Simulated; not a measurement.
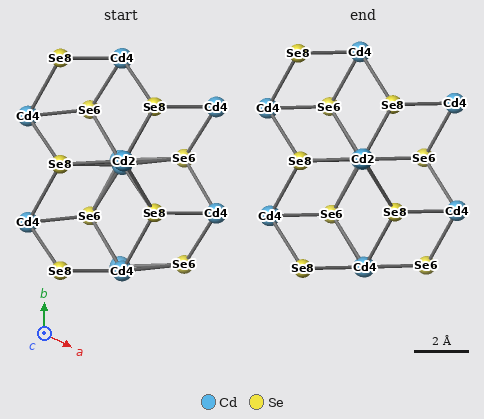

The structure of solid CdSe (a generated structure, set up in P1) (coarse preliminary run) before (left) and after (right) a relaxation, at one scale.

A ball-and-stick model of the atoms within 5.0 Å of the atom that moves most (axes of the cell of the calculation, reduced to other axes), seen along the c axis. Lengths and directions refer to the drawn axes.

Computed with an electronic-structure code, DFT PBE, scalar-relativistic, plane waves, PAW. Settings: plane-wave cutoff 420 eV; k-point mesh 6 × 6 × 2; occupations gaussian; smearing width 0.2 eV; no spin polarisation; cell and atoms relaxed; force threshold 0.025 eV/Å; at most 60 steps.

Summarise the run.

Answer. After 2 accepted moves (3 points after the start) the energy has fallen by 0.187 eV per cell of the calculation. Largest force component: 0.89 eV/Å at the start, 0.015 eV/Å at the end. The pressure goes from 1.65 to 0.02 GPa. The SCF was repeated once at an unchanged geometry on a basis and grid sized afresh for the cell, which shifted the energy by 0.6 meV per cell of the calculation at most. The atom that moves furthest relative to the cell is a Cd atom (0.14 Å in a general direction near +b). Largest moves by element: Cd 0.14 Å, Se 0.12 Å. The drawn cell changes as follows: a 3.997 → 4.060 Å (+1.6 %), b 4.009 → 4.058 Å (+1.2 %), c 13.259 → 13.390 Å (+1.0 %), α 90.9° → 90.5°, β 91.0° → 90.5°, γ 117.3° → 119.6°; the volume changes by +1.6 %. Near-neighbour distances that change, for instance: Cd–Se 2.631 → 2.856 Å, Cd–Se 3.023 → 2.890 Å, Cd–Se 2.737 → 2.867 Å, Cd–Se 2.774 → 2.896 Å. Bond angles that change, for instance: Cd–Se–Cd 96.6° → 89.9°, Cd–Se–Cd 82.7° → 88.9°, Se–Cd–Se 82.7° → 88.9°. The space group, which depends on the tolerance, stays P1 (No. 1). Cost: 5.3 min on 1 thread of Arm Neoverse V1 (shared host), peak memory 0.73 GiB.
